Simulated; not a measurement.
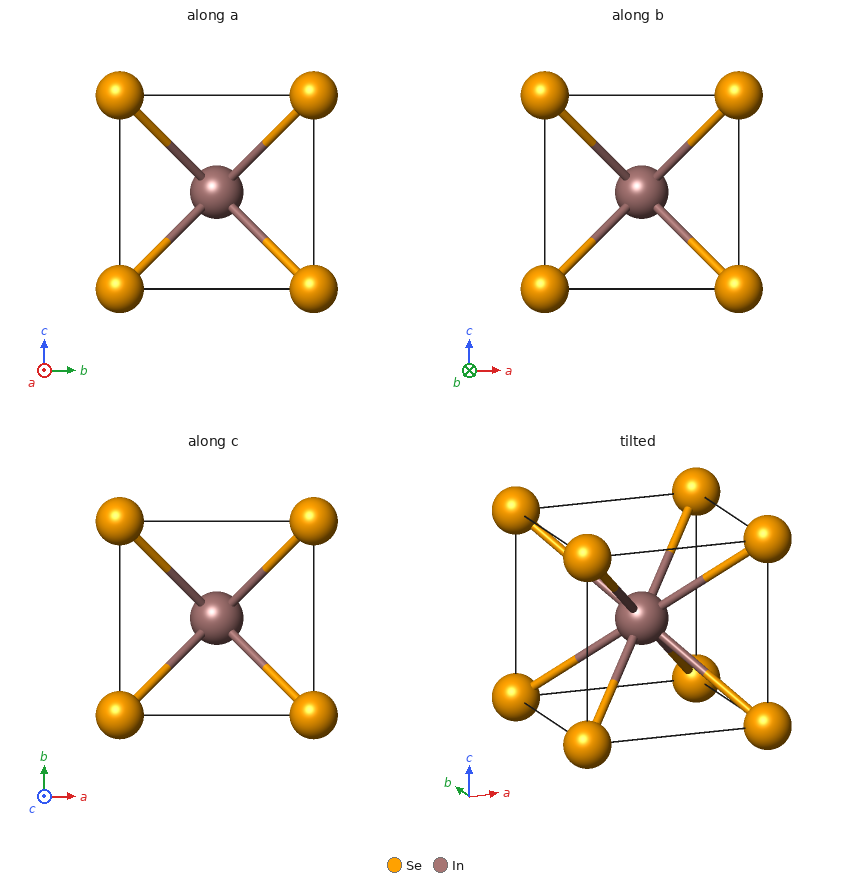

The structure above is drawn in ball-and-stick style and viewed along the a axis, along the b axis, along the c axis and slightly off an axis. Thin lines show the unit cell, with boundary atoms drawn in all their periodic places.

Lattice parameters: a = 3.6338 Å, b = 3.6338 Å, c = 3.6285 Å, α = 90.000°, β = 90.000°, γ = 90.000°.

### Express the structure as a CIF in P1 with every atom of the cell.

```cif
data_structure
_symmetry_space_group_name_H-M 'P 1'
_symmetry_Int_Tables_number 1
_cell_length_a 3.6338
_cell_length_b 3.6338
_cell_length_c 3.6285
_cell_angle_alpha 90.000
_cell_angle_beta 90.000
_cell_angle_gamma 90.000
_cell_volume 47.91
loop_
_atom_site_label
_atom_site_type_symbol
_atom_site_fract_x
_atom_site_fract_y
_atom_site_fract_z
_atom_site_occupancy
Se1 Se 0.0000 0.0000 0.0000 1
In1 In 0.5000 0.5000 0.5000 1
```

Its origin is a structure type filled with these elements by a generator (whether the compound takes this form wasn't checked). This is the structure after a relaxation with DFT PBE, scalar-relativistic, plane waves, PAW.

The PBE cell relaxation behind this (2 atoms in its input) took 1.8 min on one thread of Arm Neoverse V2, with a peak memory of 0.55 GiB. The command was `dft run input.yaml --threads 1 --pin off --max-ram 2048MiB --backend cpu --events-out ev --progress --plain --runs-dir out`. The host was shared, so the time is rough. The program was a development build.
